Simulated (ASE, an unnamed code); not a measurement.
# Electronic structure of generalised stacking fault on (110) of a LiCl-LiBr solid solution (56 atoms)

What does DFT give for generalised stacking fault on (110) of a LiCl-LiBr solid solution (56 atoms) as built?

Calculated with the unnamed code; Kohn-Sham DFT, PBE, PAW (set soft_2), plane waves.

### 1. Starting point

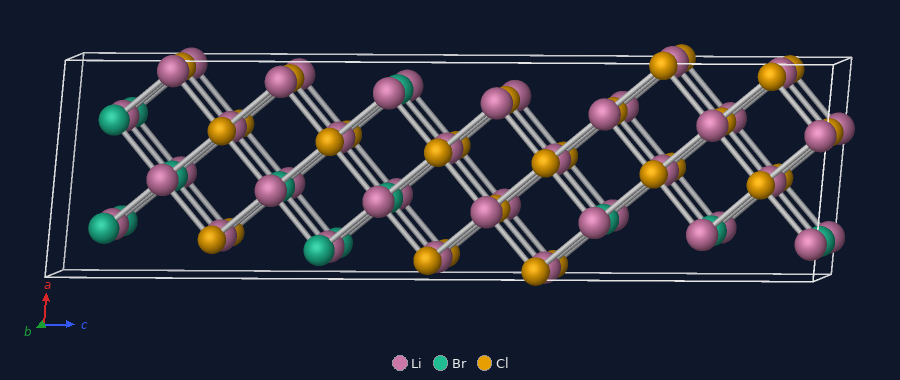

The starting structure, seen from the side, with the c axis across the page (lithium pink, bromine teal, chlorine orange). Some periodic images of atoms are drawn too.

The cell holds 56 atoms: 28 Li, 10 Br and 18 Cl. Its edges and angles: a = 7.448 Å, b = 5.266 Å, c = 26.384 Å, α = 90.0°, β = 84.6°, γ = 90.0°. It derives from LiCl and LiBr. Rock-salt LiCl lattice (a = 5.2663 Å, the value set for the mixture), cell with z along [110], 2 x 1 x 7 periods; the third cell vector is tilted by 0.667 of 1/2[1-10] and lengthened by 0.2 Å, so the cell holds one fault; displaced by a Gaussian of 0.01 Å; 10 of 28 Cl sites given to Br at random (lattice constant by Vegard's rule between LiCl and LiBr).

What the set-up can't give: The cell is under 6 Å thick along one periodic direction, so every atom has periodic images of itself close by, which move with it and show among its neighbours and in g(r). The host structure and its lattice constant were typed by rule, without a check against the phase diagram.

### 2. Plane-wave single point

One self-consistent run at the given positions yields energy and forces.

input.yaml

```yaml
crystal:
  lattice:
    - [7.44767, 0.0, 0.0]
    - [0.0, 5.2663, 0.0]
    - [2.48253, 0.0, 26.26686]
  atoms:
    - { symbol: Li, position: [0.67113, 0.00218, 0.992] }
    - { symbol: Br, position: [0.72624, 0.0014, 0.07085] }
    - { symbol: Li, position: [0.95321, 0.99891, 0.14148] }
    - { symbol: Cl, position: [0.67809, 0.00223, 0.21221] }
    - { symbol: Li, position: [0.90655, 0.00101, 0.28303] }
    - { symbol: Cl, position: [0.63116, 0.00063, 0.35393] }
    - { symbol: Li, position: [0.8569, 0.00064, 0.42515] }
    - { symbol: Cl, position: [0.58456, 0.00185, 0.49638] }
    - { symbol: Li, position: [0.8131, 0.00041, 0.56668] }
    - { symbol: Cl, position: [0.53857, 0.00094, 0.63754] }
    - { symbol: Li, position: [0.76519, 0.00077, 0.70841] }
    - { symbol: Cl, position: [0.49035, 0.99799, 0.77951] }
    - { symbol: Li, position: [0.71596, 0.9998, 0.85007] }
    - { symbol: Cl, position: [0.44304, 0.00101, 0.92026] }
    - { symbol: Li, position: [0.17091, 0.00418, 0.99257] }
    - { symbol: Br, position: [0.22734, 0.00428, 0.07067] }
    - { symbol: Li, position: [0.45181, 0.00107, 0.14098] }
    - { symbol: Cl, position: [0.17749, 0.00244, 0.2126] }
    - { symbol: Li, position: [0.40479, 0.00086, 0.28323] }
    - { symbol: Br, position: [0.13104, 0.99656, 0.35332] }
    - { symbol: Li, position: [0.35705, 0.00205, 0.42486] }
    - { symbol: Cl, position: [0.08635, 0.99816, 0.49573] }
    - { symbol: Li, position: [0.31148, 0.00032, 0.5666] }
    - { symbol: Cl, position: [0.03959, 0.00087, 0.63782] }
    - { symbol: Li, position: [0.26512, 0.99943, 0.70851] }
    - { symbol: Cl, position: [0.99038, 0.99911, 0.77891] }
    - { symbol: Li, position: [0.21249, 0.99848, 0.84995] }
    - { symbol: Cl, position: [0.94264, 0.99613, 0.92143] }
    - { symbol: Li, position: [0.22935, 0.5052, 0.07052] }
    - { symbol: Cl, position: [0.95582, 0.4995, 0.14101] }
    - { symbol: Li, position: [0.17969, 0.5011, 0.2122] }
    - { symbol: Cl, position: [0.90563, 0.50118, 0.28328] }
    - { symbol: Li, position: [0.13075, 0.49792, 0.35374] }
    - { symbol: Br, position: [0.85566, 0.49807, 0.42484] }
    - { symbol: Li, position: [0.08672, 0.49838, 0.49532] }
    - { symbol: Cl, position: [0.81082, 0.49676, 0.56652] }
    - { symbol: Li, position: [0.0407, 0.49957, 0.63784] }
    - { symbol: Cl, position: [0.76252, 0.50368, 0.70815] }
    - { symbol: Li, position: [0.99032, 0.50033, 0.77933] }
    - { symbol: Cl, position: [0.71744, 0.49983, 0.85063] }
    - { symbol: Li, position: [0.94132, 0.50126, 0.92124] }
    - { symbol: Cl, position: [0.67099, 0.50093, 0.99157] }
    - { symbol: Li, position: [0.72754, 0.50282, 0.07082] }
    - { symbol: Br, position: [0.45192, 0.50002, 0.14193] }
    - { symbol: Li, position: [0.67929, 0.49862, 0.21185] }
    - { symbol: Br, position: [0.40592, 0.50284, 0.28276] }
    - { symbol: Li, position: [0.63314, 0.49897, 0.3542] }
    - { symbol: Br, position: [0.35652, 0.50279, 0.42484] }
    - { symbol: Li, position: [0.58534, 0.49823, 0.49621] }
    - { symbol: Cl, position: [0.30972, 0.49874, 0.56729] }
    - { symbol: Li, position: [0.53743, 0.49871, 0.6377] }
    - { symbol: Br, position: [0.26367, 0.49958, 0.70849] }
    - { symbol: Li, position: [0.49004, 0.50001, 0.77954] }
    - { symbol: Br, position: [0.21439, 0.50152, 0.85002] }
    - { symbol: Li, position: [0.44195, 0.49745, 0.92088] }
    - { symbol: Br, position: [0.16838, 0.50399, 0.99235] }
kpoints:
  mp_grid: { grid: [2, 3, 1] }
hamiltonian:
  xc: pbe
scf:
  occupations: { method: gaussian, width: 0.025 }
output:
  forces: true
  stress: true
  populations: true
  dos:
    method: { smearing: { sigma: 0.08 } }
    de: 0.1
    projected: { site_lists: { Br: [Br], Cl: [Cl], Li: [Li] } }
  eigenvalues: true
  write_density: true
  write_potential: true
  volumetric_format: npy
```

Run with:

```console
> dft run input.yaml --threads 8 --pin off --max-ram 15872MiB --backend cpu --events-out ev --progress --plain --runs-dir out
```

Numbers of over 12 decimals in the logs are rounded to 6 here.

Log:

```text
Engine: dft, aarch64-unknown-linux-gnu
Pseudopotentials: kind: paw
Pseudopotential: Li, paw, valence charge 3, recommended cutoff 420 eV (normal), Li.paw
Pseudopotential: Br, paw, valence charge 7, recommended cutoff 420 eV (normal), Br.paw
Pseudopotential: Cl, paw, valence charge 7, recommended cutoff 420 eV (normal), Cl.paw
[... 5 lines on functional and potentials left out ...]
Crystal: 56 atoms, lattice volume = 1030.230 Å³
Basis set: ecut = 420 eV, 20177 PW (Γ), exchange–correlation on 100×72×360 points (8 copies of the dense FFT grid, shifted against one another)
Bands: 196, of which v1, the nominal top of the filled ones, is band 140 counted from 1 (139 counted from 0)
Symmetry: 1 space group operations
Space group: P1 (ITA 1), of the structure as read, at distance tolerance 1.0e-4 Å
k-points: 4 of 6 (time reversal used)
[... 7 lines on functional and potentials left out ...]
Initial density: superposition of atomic densities (neutral atoms: chi_scale 0, normalization atom), corrected by the library's trained network
Initial wavefunctions: pseudopotential atomic-orbital guess
Functional: x = pbe(κ = 0.804, μ = 0.219515), c = pbe(β = 0.066725)
SCF iter   1: F=—  HF=-53088.602965 eV  |F-HF|=—  |Δ(HF+E_count)|=         —  Δρ=3.66e-4  dr2=7.25e-3  ethr=1.77e-3  ⟨swp⟩=8.8  Hψ=3864  notcnv=0  defer=116
preconditioner: auto → Resta (q_TF=auto, 2.196 Å⁻¹)  ε∞=2.9  [insulator: Δε(μ)=5.323 eV  Ē_g=12.506 eV  σ=0.025 eV  W_gap=1.00  n_scr=186 (ndim 8)  ℏωp=17.3 eV  f_vac=0.000  D(μ)=0.00/eV (n_scr^D=0)  ε∞_Penn≈2.9]
SCF iter   2: F=—  HF=-53088.597972 eV  |F-HF|=—  |Δ(HF+E_count)|=   4.99e-3  Δρ=2.72e-4  dr2=3.08e-3  ethr=2.59e-6  ⟨swp⟩=3.5  Hψ=1745  notcnv=0  defer=162
SCF iter   3: F=—  HF=-53088.596938 eV  |F-HF|=—  |Δ(HF+E_count)|=   1.03e-3  Δρ=1.14e-4  dr2=4.88e-4  ethr=1.10e-6  ⟨swp⟩=2.0  Hψ=953  notcnv=0  defer=162
SCF iter   4: F=—  HF=-53088.596839 eV  |F-HF|=—  |Δ(HF+E_count)|=   9.89e-5  Δρ=6.93e-5  dr2=1.20e-4  ethr=1.74e-7  ⟨swp⟩=2.0  Hψ=785  notcnv=0  defer=162
SCF iter   5: F=—  HF=-53088.596802 eV  |F-HF|=—  |Δ(HF+E_count)|=   3.68e-5  Δρ=1.22e-5  dr2=5.13e-6  ethr=4.27e-8  ⟨swp⟩=2.0  Hψ=931  notcnv=0  defer=162
SCF iter   6: F=—  HF=-53088.596234 eV  |F-HF|=—  |Δ(HF+E_count)|=   5.68e-4  Δρ=1.06e-5  dr2=1.44e-6  ethr=1.83e-9  ⟨swp⟩=2.0  Hψ=1344  notcnv=0  defer=191
SCF iter   7: F=—  HF=-53088.596234 eV  |F-HF|=—  |Δ(HF+E_count)|=   4.75e-7  Δρ=2.82e-6  dr2=1.12e-7  ethr=5.13e-10  ⟨swp⟩=2.0  Hψ=920  notcnv=0  defer=191
SCF iter   8: F=-53088.596234 eV  HF=-53088.596234 eV  |F-HF|=9.75e-10  |Δ(HF+E_count)|=   1.91e-8  Δρ=4.85e-7  dr2=3.12e-9  ethr=3.57e-11  ⟨swp⟩=27.8  Hψ=7712  notcnv=0
SCF 1 converged in 8 iterations: F = -53088.596234 eV  dr2 = 3.12e-9
  greatest PAW one-centre occupation: 1.000 electrons in one spin orbital (limit 2), on the Li atom at site 14 (counted from 0), in its partial waves of l = 0
SCF converged after 8 iterations
Free energy (F): -53088.596234 eV
Harris-Foulkes:  -53088.596234 eV  (|F-HF|=9.75e-10)
Internal energy: -53088.596234 eV  (E = F + TS)
E sigma→0 (E₀):  -53088.596234 eV
Fermi energy:    4.796019 eV
--- Per-component energies (eV) ---
  E_band       = -2896.662663
  E_kinetic    = 4870.516032
  E_local      = -9194.065386  (includes V_loc(G=0)·N_el)
  E_nonlocal   = 288.612817
  E_hartree    = 2603.893137
  E_xc         = -4898.494688
  E_vxc        = -3651.343575  (∫ρ·V_xc dr)
  E_paw        = -34923.477251  (= ΣΔE_a)
  E_vpaw       = -418.170356  (= ΣTr[D̂ρ^β])
  E_aug_tail   = 0.002054  (compensation charges beyond the density's cutoff)
  E_ewald      = -11835.582948
  E_smearing   = -0.000000  (= −TS)
  E_closure    = -0.000000  (closes the sum)
  Σ components = -53088.596234   (vs F -53088.596234, Δ=0.00e0)
--- Forces (eV/Å), atoms counted from 1 ---
  atom   1  Li    -0.38222324    -0.00138001    -1.61977101
  atom   2  Br     0.58006783    -0.00972755     1.43179689
  atom   3  Li     0.00856484     0.00755204     0.18644494
  atom   4  Cl     0.08418915    -0.01451653     0.01984961
  atom   5  Li    -0.14676692    -0.00044750    -0.14360703
  atom   6  Cl     0.02494096     0.00775078    -0.00839603
  atom   7  Li    -0.11905264    -0.01883992     0.11178213
  atom   8  Cl    -0.00394852    -0.02836431     0.02872476
  atom   9  Li    -0.01302570     0.00018533     0.01399727
  atom  10  Cl     0.02700797    -0.01293652    -0.02142660
  atom  11  Li    -0.01280050    -0.00487332    -0.01147123
  atom  12  Cl     0.05860692     0.03284412    -0.00407817
  atom  13  Li    -0.00737091    -0.00188147     0.00710193
  atom  14  Cl     0.06366114     0.01003732     0.14774108
[...]
atom  55  Li     0.23292990     0.00750457     0.06473686
  atom  56  Br    -0.58548386    -0.03217713    -1.61396028
  max |Σ_I F_I| component: 1.56e-4 eV/Å
--- Stress (GPa, compression-positive) ---
        0.768688      -0.004216       0.560290
       -0.004216       0.662808       0.000921
        0.560289       0.000921       1.780901
  P = ⅓ Tr σ = 1.0708 GPa (10.708 kbar)
--- Band table (eV) ---
  k-point 0: bands = ["-42.1281", "-42.1196", "-42.1116", "-42.1102", [... 180 levels ...], "10.9810", "11.1309", "11.2039", "11.2130", "11.2383", "11.2612", "11.3132", "11.3733", "11.4019", "11.4300", "11.4595", "11.5095"]
[...]
--- Löwdin populations: 56 sites ---
  site symbol       q [e]
     0     Li      2.3243
     1     Br      7.5589
     2     Li      2.3401
[...]
55     Br      7.5577
  spilling = 0.006219 (of n_electrons = 280.000000)
```

Run time: 24 s. Hardware: 8 threads of Arm Neoverse V2, shared host; peak memory 3 GiB.

Reading the cycles: dr2 is the Hartree energy of the density residual (eV), the measure of convergence; HF is the Harris–Foulkes estimate of the energy, which meets the free energy F at convergence.

The run gave:

```yaml
free_energy: -53088.5962 eV
free_energy_per_atom: -948.0106 eV/atom
scf_cycles: 8
pressure: 1.071 GPa
r_m_s_force_component: 0.3361 eV/Å
longest_force: 1.768 eV/Å
fermi_energy: 4.796 eV
spacing_of_highest_filled_and_lowest_empty_level: 5.398 eV
spilling_of_the_projection: 0.006219
```

Neighbours are counted within 3.06 Å (Li-Cl), 3.02 Å (Li-Br).

Length of the force by element and coordination:

```
element  coordination  atoms  mean length of the force (eV/Å)  spread   least   most
     Br           all     10                            0.558   0.734  0.0237   1.76
     Br             5      3                             1.68   0.094    1.54   1.76
     Br             6      7                            0.079   0.035  0.0237  0.141
     Cl           all     18                            0.119   0.206  0.0274  0.960
     Cl             5      1                            0.960       0   0.960  0.960
     Cl             6     17                           0.0696   0.032  0.0274  0.161
     Li           all     28                            0.344   0.469  0.0104   1.77
     Li             5      4                             1.39   0.446   0.639   1.77
     Li             6     24                            0.169   0.093  0.0104  0.277
```

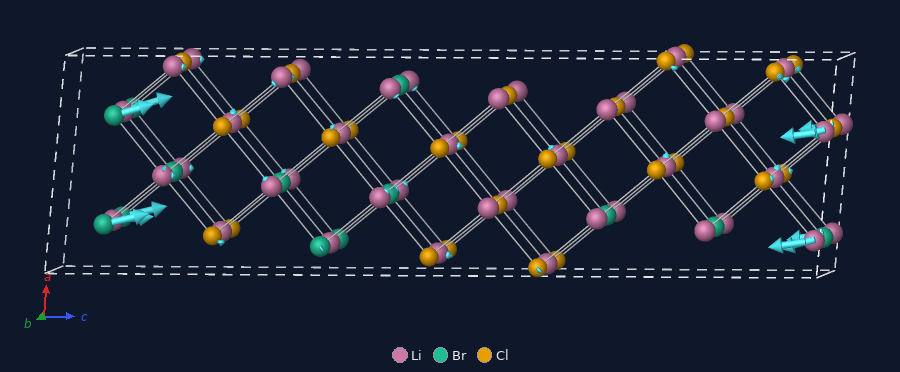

Forces as arrows; the longest in the cell is 1.77 eV/Å. Some periodic images of atoms are drawn too.

Löwdin charges by element and coordination (they lack the spilled electrons, 0.031 e an atom on average):

```
element  coordination  atoms  mean charge (e)  spread   least    most
     Br           all     10           -0.548  0.0078  -0.562  -0.540
     Br             5      3           -0.560   0.002  -0.562  -0.558
     Br             6      7           -0.543  0.0017  -0.546  -0.540
     Cl           all     18           -0.629  0.0035  -0.642  -0.626
     Cl             5      1           -0.642       0  -0.642  -0.642
     Cl             6     17           -0.628  0.0016  -0.632  -0.626
     Li           all     28            0.662  0.0141   0.628   0.686
     Li             5      4            0.659  0.0118   0.643   0.676
     Li             6     24            0.663  0.0144   0.628   0.686
```

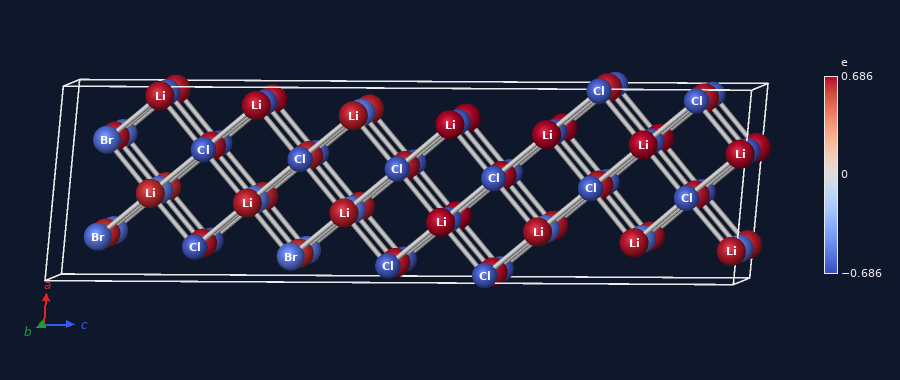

Atoms coloured by Löwdin charge. Some periodic images of atoms are drawn too.

States in the cell by windows of 1 eV, zero at the Fermi level; the larger projections on atomic orbitals stand beside the total:

```
from (eV)  to (eV)  total  Cl p  Br p  Li s  Cl s  Br s
      -18      -17    0.0   0.0   0.0   0.0   0.0   0.0
      -17      -16   15.6   0.0   0.0   3.1   8.2   4.3
      -16      -15   40.4   0.0   0.0   1.5  25.2  13.6
      -15       -7    0.0   0.0   0.0   0.0   0.0   0.0
       -7       -6    0.2   0.1   0.1   0.0   0.0   0.0
       -6       -5   46.1  26.7  15.1   3.6   0.2   0.2
       -5       -4   54.0  37.2  14.2   1.4   0.2   0.2
       -4       -3   64.2  38.6  24.7   0.2   0.0   0.0
       -3       -2    3.5   0.7   2.8   0.0   0.0   0.0
       -2        2    0.0   0.0   0.0   0.0   0.0   0.0
        2        3    0.4   0.0   0.0   0.2   0.1   0.1
        3        4   13.1   0.4   0.3   4.7   0.7   0.5
        4        5   35.1   0.8   0.5  12.7   0.7   0.5
```

The curve was stored every 0.100 eV, coarse against its broadening of 0.08 eV, so these counts are rough.

The stored curve holds about 224 of the 280 electrons; the rest, give or take the few that broadening carries across the Fermi level, lie in deeper levels below its range.

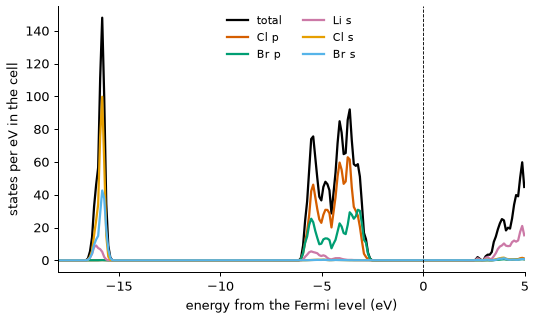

Total and projected density of states, with the broadening of the input.

The levels nearest the highest filled one (over half full), pooled over k-points and spins:

```
level less the highest filled one (eV)  occupation
                                -0.220           2
                                -0.188           2
                                -0.164           2
                                -0.146           2
                                -0.111           2
                                     0           2
                                  5.40           0
                                  5.81           0
                                  5.87           0
                                  6.03           0
                                  6.18           0
                                  6.22           0
```

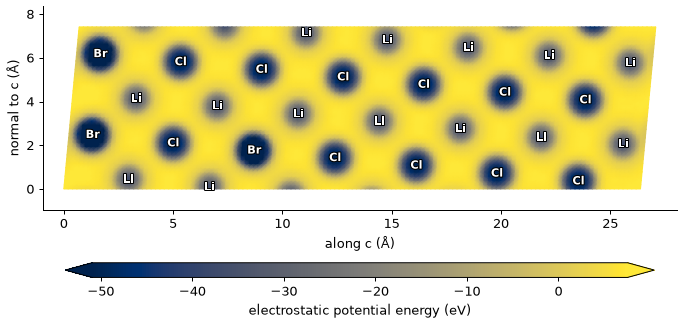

Electrostatic potential energy in the ca plane at fractional y = 0.000, with atoms of Li and Br and Cl within 0.2 Å of it. With pseudopotentials it is smooth inside the atoms' cores, unlike the true potential. The map starts off the cell's origin, so that atoms lie inside it.

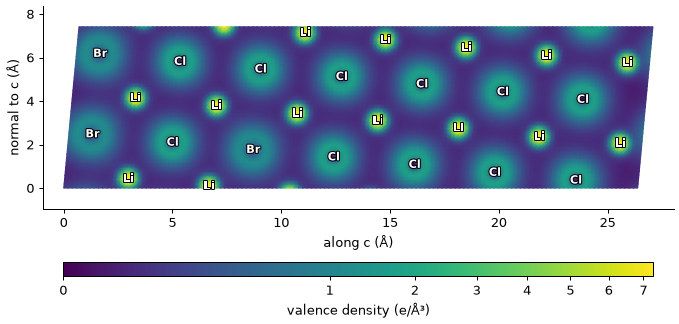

Valence density in the ca plane at fractional y = 0.000, with atoms of Li and Br and Cl within 0.2 Å of it. It is the smooth field of the valence electrons, not physical close to the nuclei. The map starts off the cell's origin, so that atoms lie inside it. The colour scale is stretched toward low values.

Mean Löwdin charges: Br -0.55, Cl -0.63, Li +0.66 e (they miss 0.62 % of the electrons, so they add up to more than the cell's charge).

(Part 1 of 2 ends here.)

[Logs are printed without paths, hosts, clocks, repeated set-up lines and the standing remarks that a program may print on its own settings, such as how far it seeks lower states.]

[Hosts, paths, dates, database ids (printed as entryN), source tags and the programs' standing remarks are cut or masked in the printed files.]
